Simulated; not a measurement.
Geometry relaxation of MoTe$_{2}$ (part 2 of 2)

MoTe$_{2}$ (slab, 3 atoms in the cell); DFT PBE+D3(BJ), scalar-relativistic, plane waves, PAW, no spin polarisation; cutoff 420 eV, 12×12×1 k-mesh, Gaussian smearing of 0.1 eV. It belongs to a series of runs on one base structure; here: strain along x +0.050, atoms relaxed.

Geometry of the input (Å; fractional positions):
```
3.6171  0.0000  0.0000
-1.8086  2.9834  0.0000
0.0000  0.0000  32.0000
Mo 0.0000  0.0000  0.5000
Te 0.3333  0.6667  0.5587
Te 0.6667  0.3333  0.4413
```

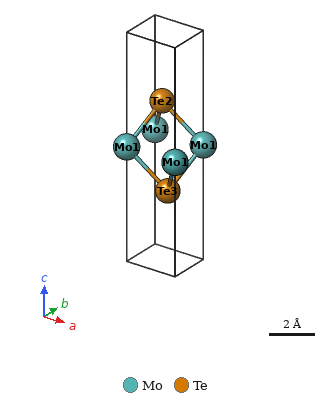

Figure 1. The geometry at step 3 of the log (ball-and-stick view of the cell of the calculation, with the vacuum cut short, seen slightly off an axis; atoms are numbered from 1 in the order of the input).

```
NSCF: frozen V_eff on 25 k-points
SCF converged after 4 iterations
Free energy (F): -18917.359886 eV
Harris-Foulkes:  -18917.359886 eV  (|F-HF|=3.22e-9)
Internal energy: -18917.354143 eV  (E = F + TS)
E sigma→0 (E₀):  -18917.357014 eV
Entropy (-TS):   -0.005743 eV (-1.914 meV/atom)
Fermi energy:    -4.201513 eV
--- Per-component energies (eV) ---
  E_band       = -1361.909200
  E_kinetic    = 802.591581
  E_local      = -112164.952367  (includes V_loc(G=0)·N_el)
  E_nonlocal   = -476.283235
  E_hartree    = 55909.377751
  E_xc         = -431.710398
  E_vxc        = -436.835800  (∫ρ·V_xc dr)
  E_paw        = -12526.952076  (= ΣΔE_a)
  E_vpaw       = -905.190320  (= ΣTr[D̂ρ^β])
  E_aug_tail   = -0.000311  (compensation charges beyond the density's cutoff)
  E_ewald      = 49971.755505
  E_disp       = -1.180592  (pairwise vdW)
  E_smearing   = -0.005743  (= −TS)
  E_closure    = 0.000000  (closes the sum)
  Σ components = -18917.359886   (vs F -18917.359886, Δ=0.00e0)
--- Forces (eV/Å), atoms counted from 1 ---
  atom   1  Mo     0.00000000     0.00000000     0.00000000
  atom   2  Te     0.00000000    -0.00029805     0.00179806
  atom   3  Te     0.00000000     0.00029805    -0.00179806
  max |Σ_I F_I| component: 0.00e0 eV/Å
--- 2D stress c σ (N/m, compression-positive) ---
       -3.726186       0.000000       0.000000
        0.000000       0.057662       0.000000
        0.000000       0.000000       0.000000
  P = ½ c Tr σ = -1.8343 N/m
--- Band table (eV; the first three rows and the last of 43) ---
  k-point 0: bands = ["-65.5808", "-41.4576", "-41.4511", "-41.4488", "-41.4432", "-41.3780", "-41.3717", "-41.3715", "-41.3650", "-41.3441", "-41.3430", "-39.6767", "-39.6499", "-39.5900", "-17.4334", "-16.6288", "-9.7779", "-6.9221", "-6.8718", "-6.5790", "-5.4316", "-5.1835", "-4.8529", "-3.1542", "-2.7432", "-0.8324", "-0.7386", "-0.5914"]
  k-point 1: bands = ["-65.5802", "-41.4558", "-41.4507", "-41.4472", "-41.4441", "-41.3789", "-41.3728", "-41.3724", "-41.3650", "-41.3435", "-41.3422", "-39.6725", "-39.6520", "-39.5994", "-17.3277", "-16.5587", "-9.6534", "-7.3010", "-6.8821", "-6.2679", "-5.4714", "-5.3362", "-4.9946", "-3.1775", "-3.1089", "-1.2435 (-1.2435°)", "-1.0075", "-0.5604"]
  k-point 2: bands = ["-65.5783", "-41.4508", "-41.4495", "-41.4468", "-41.4427", "-41.3824", "-41.3750", "-41.3744", "-41.3651", "-41.3420", "-41.3401", "-39.6616", "-39.6577", "-39.6244", "-17.0192", "-16.3551", "-9.2985", "-7.8556", "-6.8286", "-6.3005", "-5.8752", "-5.6010", "-5.1906", "-3.6914", "-3.1327", "-2.1472", "-1.2852", "-0.2218"]
  k-point 42: bands = ["-65.5727", "-41.4545", "-41.4403", "-41.4369", "-41.4340", "-41.3859", "-41.3844", "-41.3820", "-41.3684", "-41.3355", "-41.3339", "-39.7404", "-39.6589", "-39.6085", "-15.5047", "-15.4222", "-9.2322", "-8.8615", "-7.9098", "-7.7402", "-7.6286", "-6.8143", "-4.1962", "-4.1717", "-3.4404", "-2.8507", "-1.2516", "0.8400"]
  ° read free of the cell's end (the report's vacuum.weakly_bound_levels)
--- Relaxed structure (4 steps of the walk, 3 accepted, 0 SCFs on fresh bases) ---
  F+E_penalty+E_count = -18917.35988569 eV   max|allowed force component| = 1.798e-3 eV/Å
  cell:  # Å, volume = 345.3167 Å³
    - [3.617121857, 0.0, 0.0]
    - [-1.8085609285, 2.9833518255, 0.0]
    - [0.0, 0.0, 32.0]
  atoms:
    - { symbol: Mo, position: [0.0, 0.0, 0.5] }
    - { symbol: Te, position: [0.338316828245995, 0.6766336564919901, 0.5574167736522274] }
    - { symbol: Te, position: [0.6616831717540052, 0.3233663435080099, 0.4425832263477727] }
```

### Trajectory as extended XYZ (Å, eV, eV/Å), 4 frames, from step=1 to step=4
```
3
Lattice="3.6171 0.0000 0.0000 -1.8086 2.9834 0.0000 0.0000 0.0000 32.0000" Properties=species:S:1:pos:R:3:forces:R:3 step=1 energy=-18917.33794
Mo    0.0000    0.0000   16.0000    0.0000   0.0000   0.0000
Te    0.0000    1.9889   17.8774    0.0000   0.1488  -0.4278
Te    1.8086    0.9945   14.1226    0.0000  -0.1488   0.4278
3
Lattice="3.6171 0.0000 0.0000 -1.8086 2.9834 0.0000 0.0000 0.0000 32.0000" Properties=species:S:1:pos:R:3:forces:R:3 step=2 energy=-18917.26909 accepted=F
Mo    0.0000    0.0000   16.0000    0.0000   0.0000   0.0000
Te    0.0000    2.0601   17.7559    0.0000  -0.2605   1.0183
Te    1.8086    0.9232   14.2441    0.0000   0.2605  -1.0183
3
Lattice="3.6171 0.0000 0.0000 -1.8086 2.9834 0.0000 0.0000 0.0000 32.0000" Properties=species:S:1:pos:R:3:forces:R:3 step=3 energy=-18917.35976
Mo    0.0000    0.0000   16.0000    0.0000   0.0000   0.0000
Te    0.0000    2.0162   17.8404    0.0000   0.0129  -0.0324
Te    1.8086    0.9672   14.1596    0.0000  -0.0129   0.0324
3
Lattice="3.6171 0.0000 0.0000 -1.8086 2.9834 0.0000 0.0000 0.0000 32.0000" Properties=species:S:1:pos:R:3:forces:R:3 step=4 energy=-18917.35989
Mo    0.0000    0.0000   16.0000    0.0000   0.0000   0.0000
Te    0.0000    2.0186   17.8373    0.0000  -0.0003   0.0018
Te    1.8086    0.9647   14.1627    0.0000   0.0003  -0.0018
```

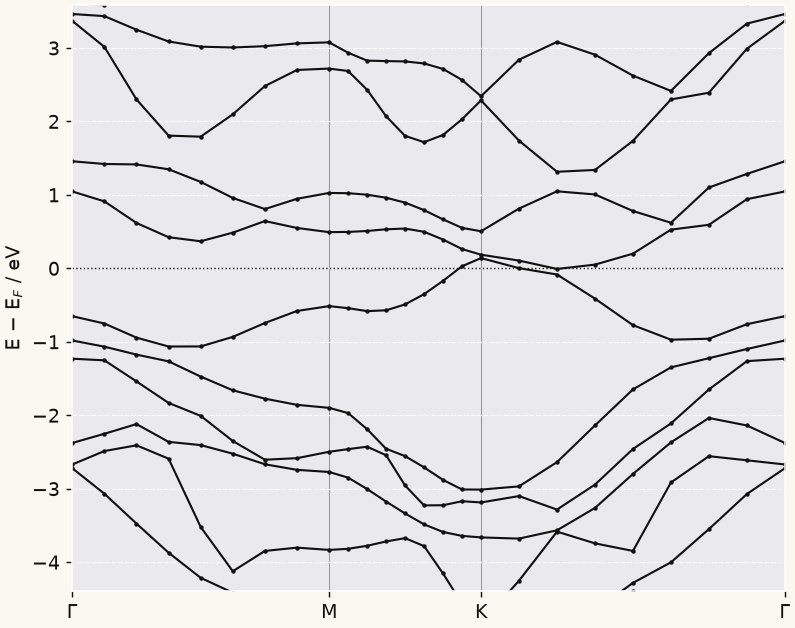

Figure 2. Band structure along Γ–M–K–Γ, with energies from the Fermi level. Bands cross the Fermi level: a metal at this level of theory.

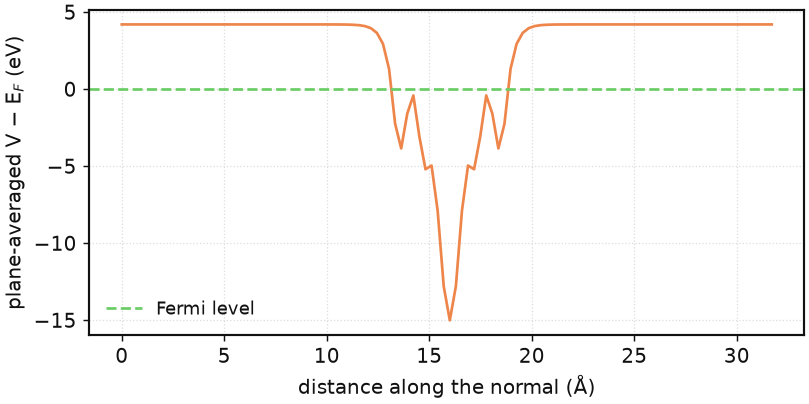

Figure 3. Plane average of the electrostatic potential energy of an electron across the cell, from the Fermi level. The vacuum level lies 4.20 eV above the Fermi level.

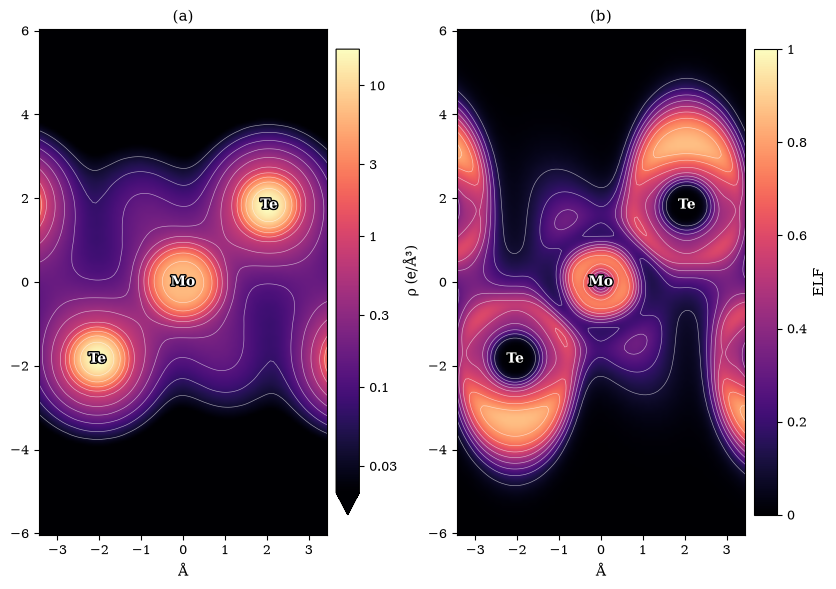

Figure 4. (a) valence electron density; (b) electron localisation function on the (110) plane of the calculation cell, a cut from vacuum to vacuum. Atoms in the plane: Mo and Te. Te–Mo (2.75 Å): ρ is about 0.41 e/Å³ halfway; the ELF is about 0.50 at the midpoint. The density dies away to nearly zero in the vacuum. The strong features right at Mo lie inside the PAW spheres (semicore, d or f shells) and say nothing about bonding. The plotted fields are those of the smooth pseudo-waves, so they aren't physical inside the PAW spheres.

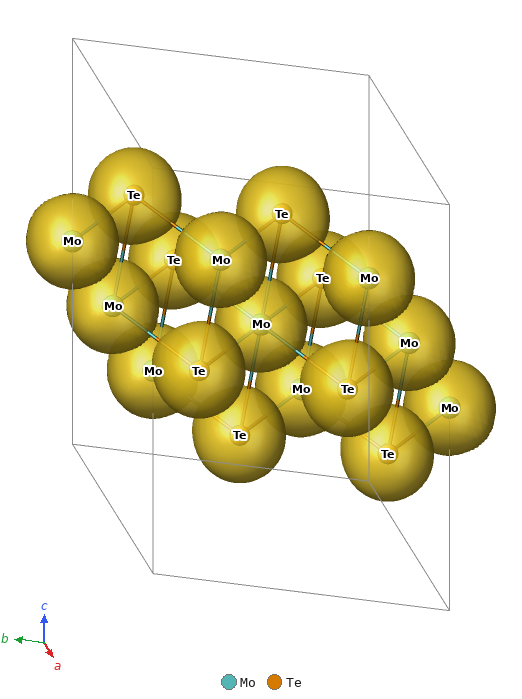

Figure 5. Isosurface of the valence pseudo-density at 0.5 e/Å³ (yellow), seen at an oblique angle. Sticks mark near contacts. At this value the density breaks into separate islands; it holds about 75 % of the electrons treated as valence (semicore included). It is pinched off along the Te–Mo (2.73 Å) contacts. On the grid the lowest density along these lines, outside the cores, is 0.42 e/Å³ (Te–Mo, 2.73 Å).

Timing: the PBE+D3(BJ) relaxation behind this (3 atoms in its input) needed 2.4 min of wall time on one thread of Intel Xeon at 2.7 GHz, with a peak memory of 0.74 GiB. The command was `dft run input.yaml --threads 1 --pin off --max-ram 2560MiB --backend cpu --events-out ev --progress --plain --runs-dir out`. The host was shared with other jobs. The program was a development build.
